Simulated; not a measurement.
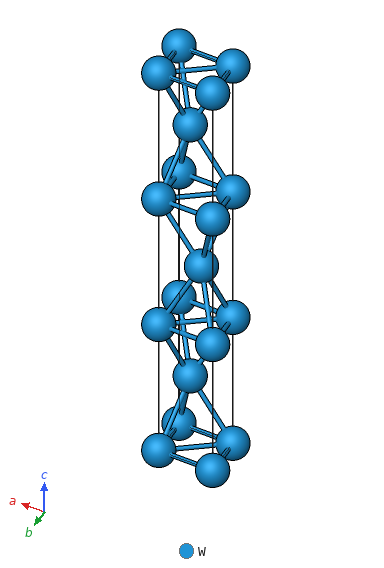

Ball-and-stick representation of a periodic structure, projected from a general direction. Lines trace the edges of the conventional unit cell.

W, space group P-6m2 (No. 187), a = 2.78 Å, b = 2.78 Å, c = 14.73 Å, α = 90.00°, β = 90.00°, γ = 120.00°.

The numbers come from DFT PBE, scalar-relativistic, plane waves, PAW, using plane waves to 420 eV, k-points on a 30×30×6 grid, Gaussian smearing of 0.1 eV, no spin polarisation.

### Predict the gap.

No gap: in this calculation bands cross the Fermi level.

### How far is the cell from zero pressure?

The computed pressure is 0.1 GPa, close to zero.

Starting structure: a structure type filled with this element by a generator (whether the element takes this form wasn't checked). Earlier steps of the study may have refined or changed the cell and positions. A calculation with the program used it as input.

Timing: the PBE single point behind this (6 atoms in its input) took 4.6 min (wall time) on one thread of AMD EPYC (Zen 3), with a peak memory of 1.3 GiB. The host was shared, so the time is rough. The program was a development build.
